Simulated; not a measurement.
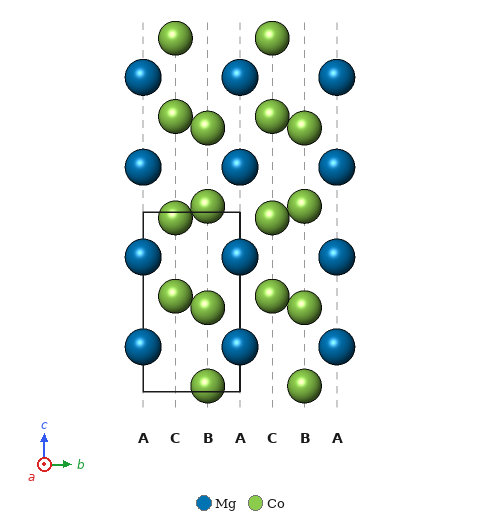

The picture looks along a close-packed row of the hexagonal mesh; c points upwards. The dashed lines mark the three columns A (0, 0), B (1/3, 2/3) and C (2/3, 1/3). The sequence starts with the first layer at or above the cell's origin.

MgCo2. Coordinates: the end point of a relaxation (final pressure about -13 GPa) with the program, DFT, PAW plane waves, lda; the starting structure was generated, so it need not be a known form of this composition.

Q: List the layers of one repeat.

A: Co(B) – Mg(A) – Co(B) – Co(C) – Mg(A) – Co(C) (six layers in 6.38 Å).

Timing: the run behind this (6 atoms in its input) took 6.7 min (wall time) on 2 threads of Intel Xeon Platinum 8488C (Sapphire Rapids). The host was shared, so the time is rough. The program was a development build.
